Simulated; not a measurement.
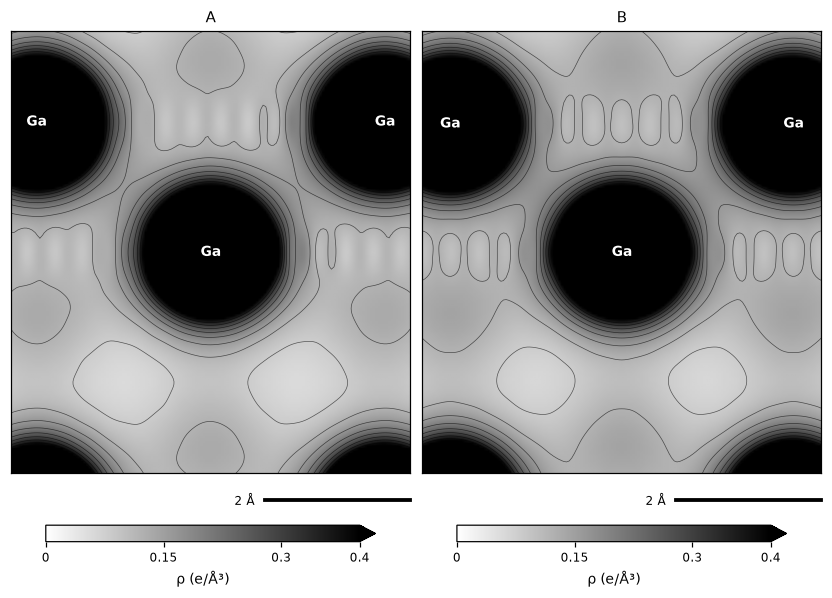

Ga. The valence charge density (pseudo) of two cells that differ in size, on the (110) plane of each (indices in the axes of the calculation cell), at one length scale and on one colour scale: A has 20.2 Å³ an atom and B 19.3.

Method: DFT, BLYP, plane waves (420 eV) with PAW, scalar-relativistic.

In a PAW calculation such maps are meaningful between the atoms, not at the nuclei.

### What changes from the larger cell to the smaller?

From the larger cell to the smaller, the shortest Ga–Ga contact goes from 3.00 to 2.96 Å, and the density at its midpoint from 0.16 to 0.17 e/Å³; the pressure goes from 3.0 to 5 GPa.

Of two timed runs behind this (BLYP equation of state; inputs of 2 atoms), the shorter took 2 s of wall time and the longer 2.1 s, on 2 threads (processor not recorded). The program was a development build.
